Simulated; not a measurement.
**Phonon calculation of AlN (part 1 of 2)**

- system: AlN (16 atoms in the cell)
- method: DFT PBE, scalar-relativistic, plane waves, PAW, no spin polarisation

The structure was made by a generator, so it may or may not be a known phase. Figures and captions count atoms from 1; the log counts them from 0 in places.

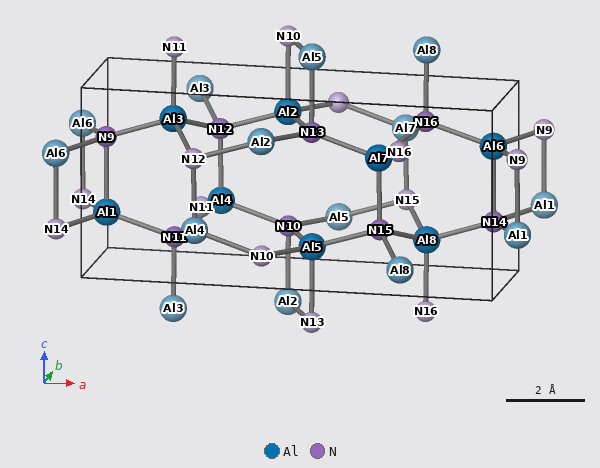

Fig. 1: The structure (ball-and-stick view of the cell of the calculation, seen slightly off an axis; neighbours outside the cell are drawn fainter; atoms are numbered from 1 in the order of the input). Near neighbours in the crystal (not all of them lie inside the picture): Al has 4 N at 1.87 to 2.02 Å; N has 4 Al at 1.87 to 2.02 Å.

**Input**
```yaml
crystal:
  lattice:
    - [10.8879998481, 0.0, 0.0]
    - [0.0, 3.1732708276, 0.0]
    - [0.0, 0.0, 5.0714475886]
  atoms:
    - { symbol: Al, position: [0.045744466, 0.25, 0.3112249467] }
    - { symbol: Al, position: [0.454255534, 0.75, 0.8112249467] }
    - { symbol: Al, position: [0.2077589085, 0.25, 0.823662277] }
    - { symbol: Al, position: [0.2922410915, 0.75, 0.323662277] }
    - { symbol: Al, position: [0.545744466, 0.25, 0.1887750533] }
    - { symbol: Al, position: [0.954255534, 0.75, 0.6887750533] }
    - { symbol: Al, position: [0.7077589085, 0.25, 0.676337723] }
    - { symbol: Al, position: [0.7922410915, 0.75, 0.176337723] }
    - { symbol: "N", position: [0.0446219346, 0.25, 0.708749941] }
    - { symbol: "N", position: [0.4553780654, 0.75, 0.208749941] }
    - { symbol: "N", position: [0.2106836268, 0.25, 0.2011210719] }
    - { symbol: "N", position: [0.2893163732, 0.75, 0.7011210719] }
    - { symbol: "N", position: [0.5446219346, 0.25, 0.791250059] }
    - { symbol: "N", position: [0.9553780654, 0.75, 0.291250059] }
    - { symbol: "N", position: [0.7106836268, 0.25, 0.2988789281] }
    - { symbol: "N", position: [0.7893163732, 0.75, 0.7988789281] }
basis:
  ecutwfc: 420
kpoints:
  mp_grid: { grid: [2, 8, 6] }
hamiltonian:
  xc: pbe
scf:
  occupations: { method: fixed }
output:
  eigenvalues: true
phonons:
  method: dfpt
  dielectric: true
  rigid_motions: translations
  qmesh: [1, 2, 1]
  temperatures: { t_max: 1000, t_step: 100 }
  qpath:
    path:
      - [[0.0, 0.0, 0.0], [0.5, 0.0, 0.0], [0.5, 0.5, 0.0], [0.0, 0.5, 0.0], [0.0, 0.0, 0.0], [0.0, 0.0, 0.5], [0.5, 0.0, 0.5], [0.5, 0.5, 0.5], [0.0, 0.5, 0.5], [0.0, 0.0, 0.5]]
      - [[0.5, 0.0, 0.0], [0.5, 0.0, 0.5]]
      - [[0.0, 0.5, 0.0], [0.0, 0.5, 0.5]]
      - [[0.5, 0.5, 0.0], [0.5, 0.5, 0.5]]
    npoints: 8
```

Hardware: 4 threads of Arm Neoverse V1, 24 GiB of memory available, shared host.

Launch command:
```bash
dft run input.yaml --threads 4 --pin off --max-ram 8192MiB --backend cpu --events-out ev --progress --plain --runs-dir out
```

**The program's output**
```
Warning: phonons: the dynamical matrix that this run interpolates holds no multipole term above the dipole-dipole one, and a site of this crystal is no centre of inversion, so its interpolated transverse optical and acoustic branches and sound speeds can stay off near Gamma, and the density of states and the thermodynamics with them. What a run solves at a wave vector of phonons.qpoints, Gamma apart, where the deck admits one, is free of this, and under fd what a larger phonons.supercell samples
Engine: dft, aarch64-unknown-linux-gnu
Pseudopotentials: kind: paw
Pseudopotential: Al, paw, valence charge 3, recommended cutoff 420 eV (normal), Al.paw
Pseudopotential: N, paw, valence charge 5, recommended cutoff 420 eV (normal), N.paw
Functional definition: PBE
  parameter kappa = 0.804
  parameter beta = 0.06672455060314922
  exchange = pbe_x(kappa = kappa, mu = beta*pi^2/3)
  correlation = pbe_c(beta = beta)
Crystal: 16 atoms, lattice volume = 175.221 Å³
Basis set: ecut = 420 eV, 3419 PW (Γ), exchange–correlation on 160×48×72 points (8 copies of the dense FFT grid, shifted against one another)
Bands: 48, of which v1, the nominal top of the filled ones, is band 32 counted from 1 (31 counted from 0)
Symmetry: 8 space group operations
k-points: 52 of 96 (irreducible under 1 space group operation, time reversal used)
Non-local potential: Al, projectors of the file, l = 0: 2, l = 1: 2, l = 2: 1
Non-local potential: N, projectors of the file, l = 0: 2, l = 1: 2, l = 2: 1
PAW form: soft (Blöchl's): semilocal exchange-correlation on the pseudo side does not see the compensation charge
PAW one-centre angular grid: Al, 110 points (default); XC on 64 Gauss nodes
PAW one-centre angular grid: N, 110 points (default); XC on 64 Gauss nodes
Initial density: superposition of atomic densities (neutral atoms: chi_scale 0, normalization atom), corrected by the library's trained network
Initial wavefunctions: pseudopotential atomic-orbital guess
Functional: x = pbe(κ = 0.804, μ = 0.2195149727645171), c = pbe(β = 0.06672455060314922)
SCF iter   1: F=—  HF=-7392.862034 eV  |F-HF|=—  |Δ(HF+E_count)|=         —  Δρ=1.39e-3  dr2=2.89e-3  ethr=1.77e-3  ⟨swp⟩=4.8  Hψ=9490  notcnv=0  defer=671
preconditioner: auto → Resta (q_TF=auto, 2.307 Å⁻¹)  ε∞=4.0  [insulator: Δε(μ)=3.591 eV  Ē_g=12.874 eV  n_scr=30 (ndim 8)  ℏωp=22.4 eV  f_vac=0.000  ε∞_Penn≈4.0]
SCF iter   2: F=—  HF=-7392.861687 eV  |F-HF|=—  |Δ(HF+E_count)|=   3.47e-4  Δρ=7.15e-4  dr2=5.19e-4  ethr=4.52e-6  ⟨swp⟩=2.3  Hψ=4272  notcnv=0  defer=720
SCF iter   3: F=—  HF=-7392.862019 eV  |F-HF|=—  |Δ(HF+E_count)|=   3.32e-4  Δρ=2.85e-4  dr2=1.20e-4  ethr=8.11e-7  ⟨swp⟩=2.5  Hψ=3673  notcnv=0  defer=719
SCF iter   4: F=—  HF=-7392.862078 eV  |F-HF|=—  |Δ(HF+E_count)|=   5.91e-5  Δρ=4.56e-5  dr2=3.19e-6  ethr=1.87e-7  ⟨swp⟩=2.0  Hψ=3231  notcnv=0  defer=646
SCF iter   5: F=—  HF=-7392.862079 eV  |F-HF|=—  |Δ(HF+E_count)|=   1.74e-6  Δρ=1.84e-5  dr2=4.86e-7  ethr=4.99e-9  ⟨swp⟩=2.1  Hψ=3328  notcnv=0  defer=533
SCF iter   6: F=—  HF=-7392.862080 eV  |F-HF|=—  |Δ(HF+E_count)|=   1.40e-7  Δρ=4.65e-6  dr2=2.80e-8  ethr=7.59e-10  ⟨swp⟩=2.0  Hψ=3566  notcnv=0  defer=531
SCF iter   7: F=—  HF=-7392.862080 eV  |F-HF|=—  |Δ(HF+E_count)|=   8.61e-9  Δρ=1.21e-6  dr2=2.39e-9  ethr=4.37e-11  ⟨swp⟩=2.0  Hψ=3528  notcnv=0  defer=533
SCF iter   8: F=—  HF=-7392.862080 eV  |F-HF|=—  |Δ(HF+E_count)|=   1.63e-9  Δρ=2.58e-7  dr2=1.13e-10  ethr=3.74e-12  ⟨swp⟩=2.0  Hψ=3322  notcnv=0  defer=533
SCF iter   9: F=-7392.862080 eV  HF=-7392.862080 eV  |F-HF|=9.09e-13  |Δ(HF+E_count)|=  1.20e-10  Δρ=3.57e-8  dr2=2.28e-12  ethr=1.00e-12  ⟨swp⟩=16.5  Hψ=16795  notcnv=0
SCF 1 converged in 9 iterations: F = -7392.862080 eV  dr2 = 2.28e-12
  greatest PAW one-centre occupation: 0.788 electrons in one spin orbital (limit 2), on the N atom at site 13 (counted from 0), in its partial waves of l = 0
DFPT response loops at Γ: preconditioner auto → Resta (q_TF=auto, 2.307 Å⁻¹)  ε∞=4.1 (no band partly filled); β = 1.00, the filter's whole step (`scf.mixing.beta` (0.50) is not read by the response loops at its default; to damp them type it under 1.00, their step now; it binds the ground state too); Broyden in place of MSR1
── the response to a field inside a basis, on 2×8×6 k-points: an SCF that follows is theirs, and a resumed run solves both again ──
Bands: 33, of which v1, the nominal top of the filled ones, is band 32 counted from 1 (31 counted from 0)
k-points: 12 of 96
Initial density: handed on by an earlier stage of this run
Initial wavefunctions: pseudopotential atomic-orbital guess (no wavefunctions were taken with the density)
Eigensolver: Dense (12 Hₖ)
SCF iter   1: F=—  HF=-7392.400771 eV  |F-HF|=—  |Δ(HF+E_count)|=         —  Δρ=5.43e-4  dr2=1.66e-4  ethr=1.00e-1
preconditioner: auto → Resta (q_TF=auto, 2.307 Å⁻¹)  ε∞=5.5  [insulator: Δε(μ)=4.215 eV  Ē_g=10.530 eV  n_scr=30 (ndim 8)  ℏωp=22.4 eV  f_vac=0.000  ε∞_Penn≈5.5]
SCF iter   2: F=—  HF=-7392.400826 eV  |F-HF|=—  |Δ(HF+E_count)|=   5.53e-5  Δρ=2.95e-4  dr2=5.27e-5  ethr=2.59e-7
SCF iter   3: F=—  HF=-7392.400863 eV  |F-HF|=—  |Δ(HF+E_count)|=   3.66e-5  Δρ=4.07e-5  dr2=1.65e-6  ethr=8.23e-8
SCF iter   4: F=—  HF=-7392.400863 eV  |F-HF|=—  |Δ(HF+E_count)|=   3.05e-7  Δρ=1.14e-5  dr2=2.61e-7  ethr=2.58e-9
SCF iter   5: F=-7392.400863 eV  HF=-7392.400863 eV  |F-HF|=2.43e-9  |Δ(HF+E_count)|=   8.32e-8  Δρ=3.40e-6  dr2=2.33e-8  ethr=4.07e-10
SCF 1 converged in 5 iterations: F = -7392.400863 eV  dr2 = 2.33e-8
DFPT response loops at Γ: preconditioner auto → Resta (q_TF=auto, 2.307 Å⁻¹)  ε∞=3.8 (no band partly filled); β = 1.00, the filter's whole step (`scf.mixing.beta` (0.50) is not read by the response loops at its default; to damp them type it under 1.00, their step now; it binds the ground state too); Broyden in place of MSR1
WARN: field response: ε∞ stands inside a basis, on 2×8×6 points; the force constants stand on the 2×8×6 k-mesh, whose period is 13.88 times the interband length at k = (0.0000, 0.0000, 0.0000), direct gap 3.588 eV, under 14: take them and everything formed from them as unconverged, and compare with a denser kpoints.mp_grid
NSCF: frozen V_eff on 40 k-points
NSCF: frozen V_eff on 80 k-points
DFPT response loops at q = (0, -0.5, 0) (fractional): preconditioner auto → Resta (q_TF=auto, 2.307 Å⁻¹)  ε∞=4.1 (no band partly filled); β = 1.00, the filter's whole step (`scf.mixing.beta` (0.50) is not read by the response loops at its default; to damp them type it under 1.00, their step now; it binds the ground state too); Broyden in place of MSR1
SCF converged after 9 iterations
Free energy (F): -7392.862080 eV
Harris-Foulkes:  -7392.862080 eV  (|F-HF|=9.09e-13)
Internal energy: -7392.862080 eV  (E = F + TS)
E sigma→0 (E₀):  -7392.862080 eV
Fermi energy:    6.820878 eV
--- Per-component energies (eV) ---
  E_band       = 90.172046
  E_kinetic    = 1268.420660
  E_local      = -1895.858761  (includes V_loc(G=0)·N_el)
  E_nonlocal   = 441.999408
  E_hartree    = 660.619430
  E_xc         = -812.407475
  E_vxc        = -860.682632  (∫ρ·V_xc dr)
  E_paw        = -4760.135789  (= ΣΔE_a)
  E_vpaw       = -184.946238  (= ΣTr[D̂ρ^β])
  E_aug_tail   = 0.000782  (compensation charges beyond the density's cutoff)
  E_ewald      = -2295.500335
  E_smearing   = -0.000000  (= −TS)
  E_closure    = -0.000000  (closes the sum)
  Σ components = -7392.862080   (vs F -7392.862080, Δ=0.00e0)
--- Band table (eV; the first three rows and the last of 52) ---
  k-point 0: bands = ["-8.4362", "-7.7658", "-7.7154", "-6.6653", "-6.3360", "-6.1242", "-5.8235", "-5.7967", "0.9145", "1.2082", "1.6979", "2.0279", "2.6160", "2.8316", "3.1593", "3.9274", "3.9489", "4.2238", "4.3004", "4.6829", "4.9098", "5.0316", "5.4507", "5.6970", "5.8277", "6.0163", "6.1042", "6.1081", "6.1561", "6.2852", "6.5456", "6.8209", "10.4092", "12.2475", "12.3897", "12.4525", "12.9975", "13.0854", "13.0862", "13.7126", "14.3026", "15.3074", "15.5098", "15.5273", "16.0237", "16.4649", "16.8040", "17.2103"]
  k-point 1: bands = ["-8.3449", "-7.7098", "-7.6283", "-6.6731", "-6.5058", "-6.2588", "-5.8870", "-5.8098", "1.0925", "1.2321", "1.8128", "1.9704", "2.3440", "3.1482", "3.3748", "3.8440", "3.9011", "4.3172", "4.3643", "4.7179", "4.9733", "5.2611", "5.4615", "5.7346", "5.7364", "5.9309", "6.0264", "6.0711", "6.1146", "6.2526", "6.2738", "6.4915", "10.8972", "12.0684", "12.2228", "12.3863", "12.5089", "13.0523", "13.8063", "14.0358", "14.2856", "15.2437", "15.4474", "15.7555", "16.0637", "16.1034", "16.7805", "17.0561"]
  k-point 2: bands = ["-8.0886", "-7.6081", "-7.3793", "-6.8424", "-6.7527", "-6.5958", "-5.9746", "-5.8690", "1.0205", "1.5221", "1.7745", "2.4334", "2.4625", "3.0438", "3.2743", "4.0748", "4.2918", "4.5353", "4.7808", "4.8100", "4.8962", "5.1521", "5.4641", "5.5342", "5.5524", "5.7089", "5.7644", "5.8618", "5.9776", "6.0507", "6.1663", "6.3221", "11.5890", "11.7853", "12.1639", "12.5362", "12.6604", "12.9431", "13.7707", "13.9211", "14.6412", "15.0136", "15.4839", "15.7646", "15.9442", "16.4065", "16.7345", "16.7593"]
  k-point 51: bands = ["-6.2870", "-6.2870", "-6.2870", "-6.2870", "-6.2020", "-6.2020", "-6.2020", "-6.2020", "1.2243", "1.2243", "1.2243", "1.2243", "1.5553", "1.5553", "1.5553", "1.5553", "4.1786", "4.1786", "4.1786", "4.1786", "4.4025", "4.4025", "4.4025", "4.4025", "5.4543", "5.4543", "5.4543", "5.4543", "5.9586", "5.9586", "5.9586", "5.9586", "12.3223", "12.3223", "12.3223", "12.3223", "12.7673", "12.7673", "12.7673", "12.7673", "15.0604", "15.0604", "15.0604", "15.0604", "15.8571", "15.8571", "15.8571", "15.8571"]
--- Phonons (Γ-DFPT): 12 representative perturbations + reference, on 52 of 96 k-points (Σ response iterations 43) ---
  k mesh reduced under 1 symmetry operation, with k and −k counted as one. Each operation leaves every solved perturbation unchanged. A smaller set is not considered because the run solves the response to a homogeneous field
  ASR residual: 8.040e-4 → 0.000e0 eV/Å²; symmetrization residual: 8.775e-6 eV/Å²
  ASR residual per site (eV/Å²): 2.20e-4 2.20e-4 8.04e-4 8.04e-4 2.20e-4 2.20e-4 8.04e-4 8.04e-4 1.19e-5 1.19e-5 4.08e-4 4.08e-4 1.19e-5 1.19e-5 4.08e-4 4.08e-4
  Γ frequencies (cm⁻¹): 0.00 0.00 0.00 157.87 160.75 177.78 187.45 215.85 223.46 259.30 287.52 297.11 308.73 308.85 324.38 339.32 353.14 355.41 385.27 397.38 397.51 417.07 456.37 490.92 506.87 516.18 530.91 555.87 607.50 607.90 608.78 608.99 609.69 615.40 673.41 683.13 688.88 697.36 697.59 716.76 716.77 733.04 733.49 765.03 775.57 781.54 850.37 894.83
  ε∞ (high-frequency dielectric tensor):
        4.419804    -0.000000    -0.000000
       -0.000000     4.440616     0.000000
       -0.000000     0.000000     4.709996
  ε⁰ (static dielectric tensor: ions relaxed, cell fixed):
        7.651185    -0.000000     0.000000
       -0.000000     8.042312     0.000000
        0.000000     0.000000    13.109730
  ε⁰ − ε∞ (ionic part):
        3.231381    -0.000000     0.000000
       -0.000000     3.601696     0.000000
        0.000000     0.000000     8.399734
  softest optical mode at Γ: 157.87 cm⁻¹; the repairs (sum rule, projections) moved no ω² at Γ by more than (4.07 cm⁻¹)²
  Born effective charges Z* (e; rows j = field, columns β = displacement):
    site 0:
         2.48091   -0.00000   -0.16266
        -0.00000    2.51608    0.00000
        -0.16900    0.00000    2.66366
    site 1:
         2.48091   -0.00000    0.16266
        -0.00000    2.51608    0.00000
         0.16900    0.00000    2.66366
    site 2:
         2.55361   -0.00000    0.05745
        -0.00000    2.56385    0.00000
         0.13180    0.00000    2.67454
    site 3:
         2.55361   -0.00000   -0.05745
        -0.00000    2.56385    0.00000
        -0.13180    0.00000    2.67454
    site 4:
         2.48091   -0.00000    0.16266
        -0.00000    2.51608    0.00000
         0.16900    0.00000    2.66366
    site 5:
         2.48091   -0.00000   -0.16266
        -0.00000    2.51608    0.00000
        -0.16900    0.00000    2.66366
    site 6:
         2.55361   -0.00000   -0.05745
        -0.00000    2.56385    0.00000
        -0.13180    0.00000    2.67454
    site 7:
         2.55361   -0.00000    0.05745
        -0.00000    2.56385    0.00000
         0.13180    0.00000    2.67454
    site 8:
        -2.55667    0.00000   -0.22622
         0.00000   -2.55426   -0.00000
        -0.19484   -0.00000   -2.63323
    site 9:
        -2.55667    0.00000    0.22622
         0.00000   -2.55426   -0.00000
         0.19484   -0.00000   -2.63323
    site 10:
        -2.47784    0.00000    0.01895
         0.00000   -2.52567   -0.00000
         0.07912   -0.00000   -2.70497
    site 11:
```

Timing: the PBE phonon run behind this took 7.1 min of wall time on 4 threads of Arm Neoverse V1. The machine was shared, so the time is rough. The program was a development build.
